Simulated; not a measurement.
## What a change does: band-structure calculation on GaN

System: GaN (F-43m, 2 atoms in the cell).
Method of the first run: DFT, PBE, plane waves, PAW, no spin polarisation.

The structure was built on a prototype by a generator. The geometry comes from this level: r2SCAN (a point of a series of strains). Text and figures count atoms from 1; the logs count them from 0 in places.

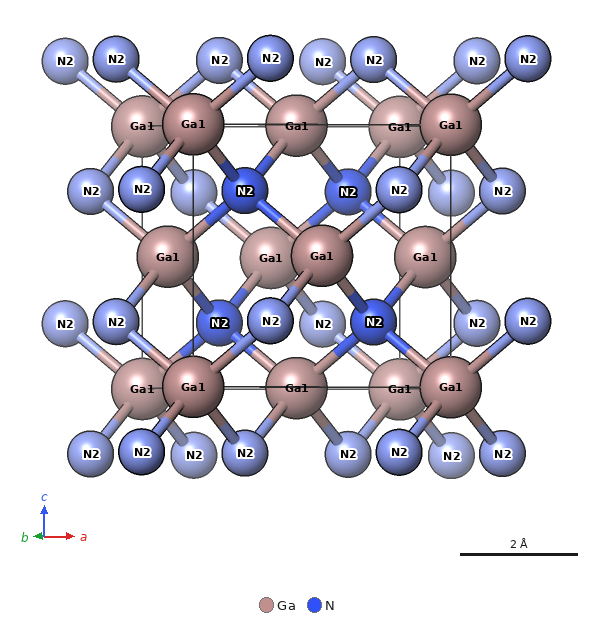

Fig. 1: The structure as given in the input (ball-and-stick view of the cell 4 times as large as that of the calculation, set on its symmetry axes, seen at an oblique angle; neighbours outside the cell are drawn fainter; atoms are numbered from 1 in the order of the input). Near neighbours in the crystal (not all of them lie inside the picture): Ga has 4 N at 1.95 Å; N has 4 Ga at 1.95 Å.

**Input file, the first run**
```yaml
crystal:
  lattice:
    - [0.0, 2.2489525436, 2.2489525436]
    - [2.2489525436, 0.0, 2.2489525436]
    - [2.2489525436, 2.2489525436, 0.0]
  atoms:
    - { symbol: Ga, position: [0.0, 0.0, 0.0] }
    - { symbol: "N", position: [0.25, 0.25, 0.25] }
kpoints:
  mp_grid: { grid: [10, 10, 10] }
  band_path:
    path:
      - [0.0, 0.0, 0.0]
      - [-0.5, -0.5, 0.0]
      - [-0.375, -0.375, 0.25]
      - [-0.375, 0.0, 0.375]
      - [0.0, 0.0, 0.5]
      - [-0.5, -0.25, 0.25]
    npoints: 1
hamiltonian:
  xc: pbe
scf:
  occupations: { method: fermi_dirac, width: 0.02 }
  n_extra_bands: 4
output:
  forces: true
  stress: true
  eigenvalues: true
```

Hardware: 2 threads of an Arm (aarch64) CPU, shared host.

**Output, shortened to warnings, some set-up lines, iterations and results (the first run)**
```
Basis set: ecut = 420 eV, 459 PW (Γ), exchange–correlation on 48×48×48 points (8 copies of the dense FFT grid, shifted against one another)
Symmetry: 24 space group operations
k-points: 47 of 1000 (time reversal used)
Initial density: superposition of atomic densities (neutral atoms: chi_scale 0, normalization atom), corrected by the library's trained network
[...]
SCF iter   1: F=—  HF=-4167.892945 eV  |F-HF|=—  |Δ(HF+E_count)|=         —  Δρ=6.30e-4  dr2=2.89e-5  ethr=1.77e-3  ⟨swp⟩=5.1  Hψ=3275  notcnv=0
SCF iter   2: F=—  HF=-4167.893244 eV  |F-HF|=—  |Δ(HF+E_count)|=   2.99e-4  Δρ=3.42e-4  dr2=8.99e-6  ethr=1.60e-7  ⟨swp⟩=2.9  Hψ=1507  notcnv=0
SCF iter   3: F=—  HF=-4167.893286 eV  |F-HF|=—  |Δ(HF+E_count)|=   4.19e-5  Δρ=1.32e-4  dr2=1.38e-6  ethr=5.00e-8  ⟨swp⟩=2.0  Hψ=981  notcnv=0
SCF iter   4: F=—  HF=-4167.893294 eV  |F-HF|=—  |Δ(HF+E_count)|=   8.44e-6  Δρ=2.36e-5  dr2=1.01e-7  ethr=7.65e-9  ⟨swp⟩=2.0  Hψ=1034  notcnv=0
SCF iter   5: F=-4167.893294 eV  HF=-4167.893294 eV  |F-HF|=3.31e-9  |Δ(HF+E_count)|=   4.11e-8  Δρ=1.00e-5  dr2=8.44e-9  ethr=5.64e-10  ⟨swp⟩=2.0  Hψ=1034  notcnv=0
SCF iter   6: F=-4167.893294 eV  HF=-4167.893294 eV  |F-HF|=5.64e-11  |Δ(HF+E_count)|=   5.74e-9  Δρ=1.39e-6  dr2=1.63e-10  ethr=4.69e-11  ⟨swp⟩=1.7  Hψ=1977  notcnv=0
SCF 1 converged in 6 iterations: F = -4167.893294 eV  dr2 = 1.63e-10
NSCF: frozen V_eff on 6 k-points
SCF converged after 6 iterations
Free energy (F): -4167.893294 eV
Harris-Foulkes:  -4167.893294 eV  (|F-HF|=5.64e-11)
Internal energy: -4167.893294 eV  (E = F + TS)
E sigma→0 (E₀):  -4167.893294 eV
Fermi energy:    10.631467 eV
--- Per-component energies (eV) ---
  E_band       = -4.169231
  E_kinetic    = 247.384852
  E_local      = -1945.177883  (includes V_loc(G=0)·N_el)
  E_nonlocal   = 474.323469
  E_hartree    = 895.365522
  E_xc         = -128.913240
  E_vxc        = -134.287718  (∫ρ·V_xc dr)
  E_paw        = -2120.230913  (= ΣΔE_a)
  E_vpaw       = -437.142621  (= ΣTr[D̂ρ^β])
  E_aug_tail   = 0.000127  (compensation charges beyond the density's cutoff)
  E_ewald      = -1590.645229
  E_smearing   = -0.000000  (= −TS)
  E_closure    = 0.000000  (closes the sum)
  Σ components = -4167.893294   (vs F -4167.893294, Δ=0.00e0)
--- Forces (eV/Å), atoms counted from 1 ---
  atom   1  Ga     0.00000000    -0.00000000    -0.00000000
  atom   2  N     -0.00000000    -0.00000000     0.00000000
  max |Σ_I F_I| component: 3.35e-17 eV/Å
--- Stress (GPa, compression-positive) ---
        6.220235      -0.000000      -0.000000
        0.000000       6.220235       0.000000
       -0.000000       0.000000       6.220235
  P = ⅓ Tr σ = 6.2202 GPa (62.202 kbar)
```

The input of the second run differs as follows (lines with − go, lines with + come):
```diff
-    - [0.0, 2.2489525436, 2.2489525436]
-    - [2.2489525436, 0.0, 2.2489525436]
+    - [0.0, 2.2489525436, 2.3051763572]
+    - [2.2489525436, 0.0, 2.3051763572]
```

How does the second run compare with the first run?

With the same functional and potentials, the second run lies 4.9 meV per atom lower. The gap on the mesh goes from 1.76 to 1.56 eV. The pressure goes from 6.22 to 1.52 GPa. The volume per atom goes from 11.37 to 11.66 Å³. The number of SCF iterations is the same. The irreducible k-points go from 47 to 102.

**Output, shortened to warnings, some set-up lines, iterations and results (the second run)**
```
Basis set: ecut = 420 eV, 459 PW (Γ), exchange–correlation on 48×48×48 points (8 copies of the dense FFT grid, shifted against one another)
Symmetry: 8 space group operations
k-points: 102 of 1000 (time reversal used)
Initial density: superposition of atomic densities (neutral atoms: chi_scale 0, normalization atom), corrected by the library's trained network
[...]
SCF iter   1: F=—  HF=-4167.902874 eV  |F-HF|=—  |Δ(HF+E_count)|=         —  Δρ=6.46e-4  dr2=4.15e-5  ethr=1.77e-3  ⟨swp⟩=5.1  Hψ=7147  notcnv=0
SCF iter   2: F=—  HF=-4167.903144 eV  |F-HF|=—  |Δ(HF+E_count)|=   2.71e-4  Δρ=3.53e-4  dr2=1.18e-5  ethr=2.31e-7  ⟨swp⟩=2.7  Hψ=3242  notcnv=0
SCF iter   3: F=—  HF=-4167.903189 eV  |F-HF|=—  |Δ(HF+E_count)|=   4.46e-5  Δρ=1.12e-4  dr2=1.09e-6  ethr=6.57e-8  ⟨swp⟩=2.0  Hψ=2241  notcnv=0
SCF iter   4: F=—  HF=-4167.903192 eV  |F-HF|=—  |Δ(HF+E_count)|=   3.46e-6  Δρ=2.72e-5  dr2=1.01e-7  ethr=6.04e-9  ⟨swp⟩=2.0  Hψ=2244  notcnv=0
SCF iter   5: F=-4167.903193 eV  HF=-4167.903193 eV  |F-HF|=2.20e-8  |Δ(HF+E_count)|=   7.11e-8  Δρ=1.11e-5  dr2=1.10e-8  ethr=5.63e-10  ⟨swp⟩=2.0  Hψ=2244  notcnv=0
SCF iter   6: F=-4167.903193 eV  HF=-4167.903193 eV  |F-HF|=2.03e-10  |Δ(HF+E_count)|=   2.44e-8  Δρ=2.49e-6  dr2=5.96e-10  ethr=6.12e-11  ⟨swp⟩=1.6  Hψ=4050  notcnv=0
SCF 1 converged in 6 iterations: F = -4167.903193 eV  dr2 = 5.96e-10
NSCF: frozen V_eff on 6 k-points
SCF converged after 6 iterations
Free energy (F): -4167.903193 eV
Harris-Foulkes:  -4167.903193 eV  (|F-HF|=2.03e-10)
Internal energy: -4167.903193 eV  (E = F + TS)
E sigma→0 (E₀):  -4167.903193 eV
Fermi energy:    10.194180 eV
--- Per-component energies (eV) ---
  E_band       = -10.150175
  E_kinetic    = 246.350624
  E_local      = -1964.323031  (includes V_loc(G=0)·N_el)
  E_nonlocal   = 474.256509
  E_hartree    = 902.352160
  E_xc         = -128.533731
  E_vxc        = -133.782330  (∫ρ·V_xc dr)
  E_paw        = -2120.300753  (= ΣΔE_a)
  E_vpaw       = -437.355499  (= ΣTr[D̂ρ^β])
  E_aug_tail   = 0.000067  (compensation charges beyond the density's cutoff)
  E_ewald      = -1577.705038
  E_smearing   = -0.000000  (= −TS)
  E_closure    = -0.000000  (closes the sum)
  Σ components = -4167.903193   (vs F -4167.903193, Δ=0.00e0)
--- Forces (eV/Å), atoms counted from 1 ---
  atom   1  Ga     0.00000000     0.00000000     0.00000000
  atom   2  N     -0.00000000    -0.00000000     0.00000000
  max |Σ_I F_I| component: 2.78e-17 eV/Å
--- Stress (GPa, compression-positive) ---
        2.579124       0.000000      -0.000000
        0.000000       2.579124       0.000000
        0.000000       0.000000      -0.603348
  P = ⅓ Tr σ = 1.5183 GPa (15.183 kbar)
```

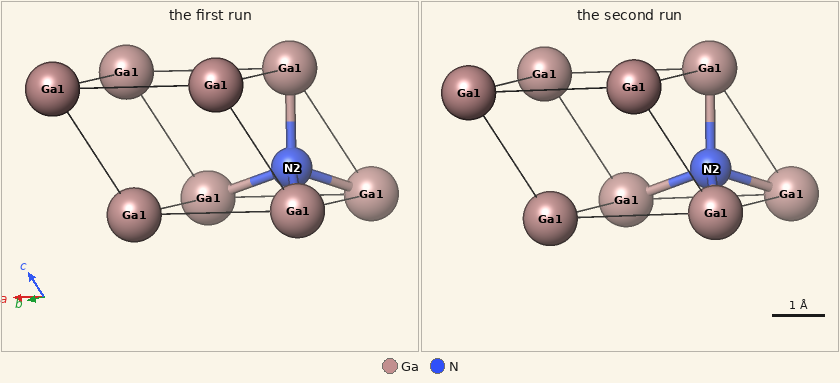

Fig. 2: The two input geometries at one scale (ball-and-stick view of the cell of the calculation, seen at an oblique angle). The atoms keep their places relative to the cell (all moves are under 0.005 Å). The volume changes by +2.5 %, with a = b 3.180 → 3.221 Å (+1.3 %), c stays at 3.180 Å, α 60.0° → 60.4°, β 60.0° → 60.4°, γ 60.0° → 59.2°. Among the contacts that change: Ga1–N2 1.948 → 1.964 Å.

**The two runs side by side**

```csv
quantity,the first run,the second run
outcome,converged,converged
free energy per atom (eV),−2083.9466,−2083.9516
gap on the mesh (eV),1.76,1.56
pressure (GPa),6.22,1.52
volume per atom (Å³),11.37,11.66
largest force (eV/Å),0.000,0.000
SCF iterations,6,6
irreducible k-points,47,102
plane waves at Γ,459,459
wall time (shared host),1.8 s,4 s
```

For the first run: The cell is under a pressure of 6.2 GPa at this level, so it is not at its volume of zero pressure.
